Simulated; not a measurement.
Read the following structure.

```cif
data_structure
_symmetry_space_group_name_H-M 'P 1'
_symmetry_Int_Tables_number 1
_cell_length_a 5.1430
_cell_length_b 5.1430
_cell_length_c 5.1430
_cell_angle_alpha 90.000
_cell_angle_beta 90.000
_cell_angle_gamma 90.000
_cell_volume 136.03
loop_
_atom_site_label
_atom_site_type_symbol
_atom_site_fract_x
_atom_site_fract_y
_atom_site_fract_z
_atom_site_occupancy
La1 La 0.00000 0.50000 0.50000 1
La2 La 0.50000 0.50000 0.00000 1
La3 La 0.50000 0.00000 0.50000 1
Tl1 Tl 0.00000 0.00000 0.00000 1
```

Question: Say what kind of structure these coordinates give.

Answer: The solid is La3Tl. The structure has Pm-3m (No. 221) symmetry and a primitive cubic lattice. The arrangement is known as Cu₃Au (L1₂) type. Cell content 3 La, 1 Tl; Z = 1. About every La there are eight La and four Tl in a cuboctahedral arrangement (3.64 Å to La, 3.64 Å to Tl). Tl sits among twelve La in a cuboctahedral arrangement at 3.64 Å. The bonds build a three-dimensional framework.

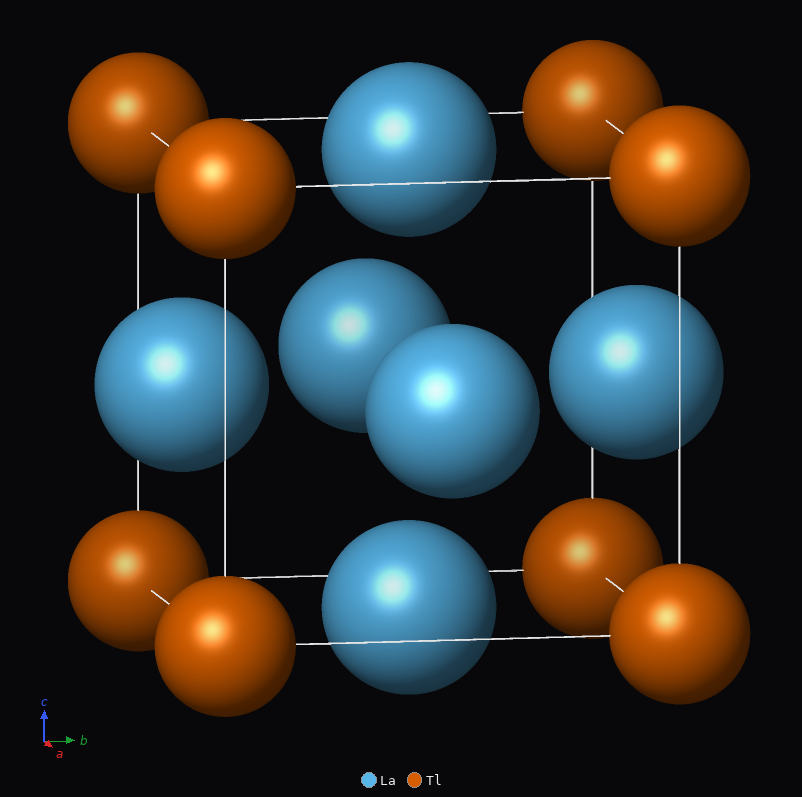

The image is a spheres-only drawing of a crystal, viewed slightly off an axis. The conventional unit cell is outlined; an atom on or near a face, edge or corner is repeated at each equivalent position.

Starting structure: a structure type known for this compound. Earlier steps of the study may have refined or changed the cell and positions. The program was used for an electronic-structure calculation on it.

Timing: the PBE single point with spin-orbit coupling behind this (4 atoms in its input) took 4.3 min of wall time on 8 threads of Intel Xeon at 2.7 GHz, with a peak memory of 3.1 GiB. The command was `dft run input.yaml --threads 8 --pin off --max-ram 15360MiB --backend cpu --events-out ev --progress --plain --runs-dir out`. The host was shared, so the time is rough. The program was a development build.
